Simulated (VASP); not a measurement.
## Run report: WS$_{2}$, geometry relaxation (part 2 of 3)

WS$_{2}$ (3 atoms in the cell); Kohn-Sham DFT of a periodic cell, r2SCAN, VASP PAW PBE potentials, recommended, no spin polarisation (VASP 6.6.1); cutoff 600 eV, 12×12×1 k-mesh, Gaussian smearing of 0.03 eV. 

Geometry of the input (Å; fractional positions):
```
3.1700  0.0000  0.0000
-1.5850  2.7453  0.0000
0.0000  0.0000  19.1400
S  0.6667  0.3333  0.4180
S  0.6667  0.3333  0.5820
W  0.3333  0.6667  0.5000
```

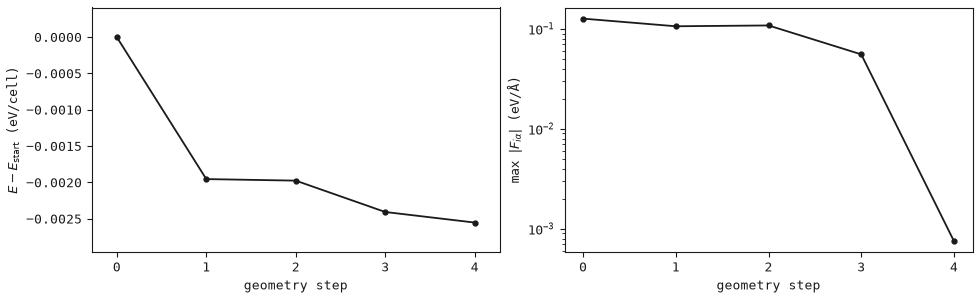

*Progress of the relaxation, step by step (steps are counted from 0).*

The largest moves relative to the cell, 0.011 Å, are those of S1 and S2. W stays in place. The energy falls by 2.6 meV per cell of the calculation in 4 geometry steps. Largest force component: 0.13 eV/Å at the start, 0.00075 eV/Å at the end. (Atoms are counted from 1 in the order of the input.)

## Parts of OUTCAR
```
SYSTEM = WS2
   EDIFF = 1E-7
   EDIFFG = -0.005
   ENCUT = 600
   IBRION = 2
   ISIF = 3
   ISMEAR = 0
   LASPH = .TRUE.
   LREAL = .FALSE.
   METAGGA = R2SCAN
   NELM = 120
   NSW = 40
   PREC = Accurate

 ion  position               nearest neighbor table
   1  0.667  0.333  0.418-   3 2.41   3 2.41   3 2.41
   2  0.667  0.333  0.582-   3 2.41   3 2.41   3 2.41
   3  0.333  0.667  0.500-   1 2.41   2 2.41   1 2.41   2 2.41   1 2.41   2 2.41

  LATTYP: Found a hexagonal cell.
 ALAT       =     3.1700000000
 C/A-ratio  =     6.0378548896

  Lattice vectors:

 A1 = (   3.1700000000,   0.0000000000,   0.0000000000)
 A2 = (  -1.5850000000,   2.7453005300,   0.0000000000)
 A3 = (   0.0000000000,   0.0000000000,  19.1400000000)

Analysis of symmetry for initial positions (statically):
=====================================================================
 Subroutine PRICEL returns:
 Original cell was already a primitive cell.

 Routine SETGRP: Setting up the symmetry group for a
 hexagonal supercell.

 Subroutine GETGRP returns: Found 12 space group operations
 (whereof 12 operations were pure point group operations)
 out of a pool of 24 trial point group operations.

The static configuration has the point symmetry D_3h.

Analysis of symmetry for dynamics (positions and initial velocities):
=====================================================================
 Subroutine PRICEL returns:
 Original cell was already a primitive cell.

 Routine SETGRP: Setting up the symmetry group for a
 hexagonal supercell.

 Subroutine GETGRP returns: Found 12 space group operations
 (whereof 12 operations were pure point group operations)
 out of a pool of 24 trial point group operations.

The dynamic configuration has the point symmetry D_3h.

 Subroutine INISYM returns: Found 12 space group operations
 (whereof 12 operations are pure point group operations),
 and found     1 'primitive' translations

----------------------------------------------------------------------------------------

                                     Primitive cell

  volume of cell :     166.5678

  direct lattice vectors                    reciprocal lattice vectors
     3.170000000  0.000000000  0.000000000     0.315457413  0.182129422  0.000000000
    -1.585000000  2.745300530  0.000000000     0.000000000  0.364258845  0.000000000
     0.000000000  0.000000000 19.140000000     0.000000000  0.000000000  0.052246604

  length of vectors
     3.170000000  3.170000000 19.140000000     0.364258845  0.364258845  0.052246604

  position of ions in fractional coordinates (direct lattice)
     0.666667000  0.333333000  0.417972830
     0.666667000  0.333333000  0.582027170
     0.333333000  0.666667000  0.500000000

  ion indices of the primitive-cell ions
   primitive index   ion index
                 1           1
                 2           2
                 3           3

----------------------------------------------------------------------------------------

 KPOINTS: k-points

Automatic generation of k-mesh.
 Grid dimensions read from file:
 generate k-points for:   12   12    1

 Generating k-lattice:

  Cartesian coordinates                     Fractional coordinates (reciprocal lattice)
     0.026288118  0.015177452  0.000000000     0.083333333  0.000000000  0.000000000
     0.000000000  0.030354904  0.000000000     0.000000000  0.083333333  0.000000000
     0.000000000  0.000000000  0.052246604     0.000000000  0.000000000  1.000000000

  Length of vectors
     0.030354904  0.030354904  0.052246604

  Shift w.r.t. Gamma in fractional coordinates (k-lattice)
     0.000000000  0.000000000  0.000000000

 Subroutine IBZKPT returns following result:
 ===========================================

 Found     19 irreducible k-points:

 Following reciprocal coordinates:
            Coordinates               Weight
  0.000000  0.000000  0.000000      1.000000
  0.083333  0.000000  0.000000      6.000000
  0.166667 -0.000000  0.000000      6.000000
  0.250000 -0.000000  0.000000      6.000000
  0.333333 -0.000000  0.000000      6.000000
  0.416667 -0.000000  0.000000      6.000000
  0.500000 -0.000000  0.000000      3.000000
  0.083333  0.083333  0.000000      6.000000
  0.166667  0.083333  0.000000     12.000000
  0.250000  0.083333  0.000000     12.000000
  0.333333  0.083333  0.000000     12.000000
  0.416667  0.083333  0.000000     12.000000
  0.166667  0.166667  0.000000      6.000000
  0.250000  0.166667  0.000000     12.000000
  0.333333  0.166667  0.000000     12.000000
  0.416667  0.166667  0.000000      6.000000
  0.250000  0.250000  0.000000      6.000000
  0.333333  0.250000  0.000000     12.000000
  0.333333  0.333333  0.000000      2.000000
   k-points           NKPTS =     19   k-points in BZ     NKDIM =     19   number of bands    NBANDS=     17
   number of dos      NEDOS =    301   number of ions     NIONS =      3
   total plane-waves  NPLWV = 125440
   dimension x,y,z NGX =    28 NGY =   28 NGZ =  160
   dimension x,y,z NGXF=    56 NGYF=   56 NGZF=  320
   ions per type =               2   1
   NGX,Y,Z   is equivalent  to a cutoff of  14.68, 14.68, 13.90 a.u.
   NGXF,Y,Z  is equivalent  to a cutoff of  29.37, 29.37, 27.79 a.u.
 SYSTEM =  WS2
   PREC   = accura    normal or accurate (medium, high low for compatibility)
   ISTART =      0    job   : 0-new  1-cont  2-samecut
   ICHARG =      2    charge: 1-file 2-atom 10-const
   ISPIN  =      1    spin polarized calculation?
   LNONCOLLINEAR =      F non collinear calculations
   LSORBIT =      F    spin-orbit coupling
   LASPH  =      T    aspherical Exc in radial PAW
   ENCUT  =  600.0 eV  44.10 Ry    6.64 a.u.   6.33  6.33 38.23*2*pi/ulx,y,z
   NELM   =    120;   NELMIN=  2; NELMDL= -5     # of ELM steps
   EDIFF  = 0.1E-06   stopping-criterion for ELM
   LREAL  =      F    real-space projection
   EDIFFG = -.5E-02   stopping-criterion for IOM
   NSW    =     40    number of steps for IOM
   IBRION =      2    ionic relax: 0-MD 1-quasi-New 2-CG
   NFREE  =      1    steps in history (QN), initial steepest desc. (CG)
   ISIF   =      3    stress and relaxation
   ISYM   =      2    0-nonsym 1-usesym 2-fastsym
   POTIM  = 0.5000    time-step for ionic-motion
   TEBEG  =    0.0;   TEEND  =   0.0 temperature during run
   PSTRESS=    0.0 pullay stress
   NELECT =      26.0000    total number of electrons
   NUPDOWN=      -1.0000    fix difference up-down
   EMIN   =  10.00;   EMAX   =-10.00  energy-range for DOS
   EFERMI =   0.00;   METHOD = LEGACY
   ISMEAR =     0;   SIGMA  =   0.03  broadening in eV -4-tet -1-fermi 0-gaus
   EFERMI_NEDOS =   21; number of points for ismear=-14 and -15
   IALGO  =     38    algorithm
   IMIX   =      4    mixing-type and parameters
     AMIX     =   0.40;   BMIX     =  1.00
     AMIX_MAG =   1.60;   BMIX_MAG =  1.00
  volume/ion in A,a.u.               =      55.52       374.69
  Fermi-wavevector in a.u.,A,eV,Ry     =   0.881459  1.665716 10.571325  0.776970
  Thomas-Fermi vector in A             =   2.001958
   LORBIT       =      0    0 simple, 1 ext, 2 COOP (PROOUT), +10 PAW based schemes
   METAGGA = R2SCAN    functional components
   LHFCALC =     F    Hartree Fock is set to
   AEXX    =    0.0000 exact exchange contribution
   IVDW    =     0    specifies the selected vdW correction
   LEPSILON=     F    determine dielectric tensor
   LRPA    =     F    only Hartree local field effects (RPA)
 conjugate gradient relaxation of ions
 non-spin polarized calculation
 Gauss-broadening in eV      SIGMA  =   0.03
  energy-cutoff  :      600.00
  volume of cell :      166.57
 maximum number of plane-waves:      5595
 NGX is ok and might be reduce to    28
   NGX = 13   NGY = 13   NGZ = 77

--------------------------------------- Ionic step        1  -------------------------------------------

 number of electron      25.9999997 magnetization

 Free energy of the ion-electron system (eV)
  ---------------------------------------------------
  ext. energy  EPLUGINS =         0.00000000
  ---------------------------------------------------
  free energy    TOTEN  =       -70.03916989 eV

  energy without entropy =      -70.03916989  energy(sigma->0) =      -70.03916989

------------------------ aborting loop because EDIFF is reached ----------------------------------------

  FORCE on cell =-STRESS in cart. coord.  units (eV):
  Direction    XX          YY          ZZ          XY          YZ          ZX
  --------------------------------------------------------------------------------------
  -------------------------------------------------------------------------------------
  Total        0.2965445      0.2965445     -0.4082241      0.0000000      0.0000000      0.0000000
  in kB        2.8523927      2.8523927     -3.9266128      0.0000000      0.0000000      0.0000000
  external PRESSURE =       0.5927242 kB  Pullay stress =       0.0000000 kB

 VOLUME and BASIS-vectors are now :
 -----------------------------------------------------------------------------
  energy-cutoff  :      600.00
  volume of cell :      166.57
      direct lattice vectors                 reciprocal lattice vectors
     3.170000000  0.000000000  0.000000000     0.315457413  0.182129422  0.000000000
    -1.585000000  2.745300530  0.000000000     0.000000000  0.364258845  0.000000000
     0.000000000  0.000000000 19.140000000     0.000000000  0.000000000  0.052246604

 POSITION                                       TOTAL-FORCE (eV/Angst)
 -----------------------------------------------------------------------------------
      1.58500      0.91510      8.00000        -0.000000      0.000000      0.126800
      1.58500      0.91510     11.14000        -0.000000      0.000000     -0.126800
     -0.00000      1.83020      9.57000         0.000000     -0.000000      0.000000
 -----------------------------------------------------------------------------------
    total drift:                                0.000175     -0.000101      0.000000

  FREE ENERGIE OF THE ION-ELECTRON SYSTEM (eV)
  ---------------------------------------------------
  free  energy   TOTEN  =       -70.0391698949 eV

  energy  without entropy=      -70.0391698949  energy(sigma->0) =      -70.03916989

--------------------------------------- Ionic step        2  -------------------------------------------

 number of electron      25.9999997 magnetization

------------------------ aborting loop because EDIFF is reached ----------------------------------------

  FORCE on cell =-STRESS in cart. coord.  units (eV):
  Direction    XX          YY          ZZ          XY          YZ          ZX
  --------------------------------------------------------------------------------------
  -------------------------------------------------------------------------------------
  Total       -0.1828584     -0.1828584     -0.3433013      0.0000000      0.0000000      0.0000000
  in kB       -1.7422168     -1.7422168     -3.2708660      0.0000000      0.0000000      0.0000000
  external PRESSURE =      -2.2517665 kB  Pullay stress =       0.0000000 kB

 VOLUME and BASIS-vectors are now :
 -----------------------------------------------------------------------------
  energy-cutoff  :      600.00
  volume of cell :      168.16
      direct lattice vectors                 reciprocal lattice vectors
     3.185116770  0.000000000  0.000000000     0.313960232  0.181265024  0.000000000
    -1.592558385  2.758392037  0.000000000     0.000000000  0.362530049  0.000000000
     0.000000000  0.000000000 19.140000000     0.000000000  0.000000000  0.052246604

 POSITION                                       TOTAL-FORCE (eV/Angst)
 -----------------------------------------------------------------------------------
      1.59256      0.91946      8.00612        -0.000000      0.000000      0.106330
      1.59256      0.91946     11.13388        -0.000000     -0.000000     -0.106330
     -0.00000      1.83893      9.57000         0.000000     -0.000000      0.000000
 -----------------------------------------------------------------------------------
    total drift:                                0.000181     -0.000105      0.000000

  FREE ENERGIE OF THE ION-ELECTRON SYSTEM (eV)
  ---------------------------------------------------
  free  energy   TOTEN  =       -70.0411229578 eV

  energy  without entropy=      -70.0411229578  energy(sigma->0) =      -70.04112296

--------------------------------------- Ionic step        3  -------------------------------------------

 number of electron      25.9999997 magnetization

------------------------ aborting loop because EDIFF is reached ----------------------------------------
```

The r2SCAN cell relaxation behind this (3 atoms in its input) needed 19 min on 2 MPI ranks of Intel Xeon Platinum 8488C (Sapphire Rapids). Launch command: `mpirun -np 2 vasp_std > vasp.out`. The host was shared, so the time is rough.
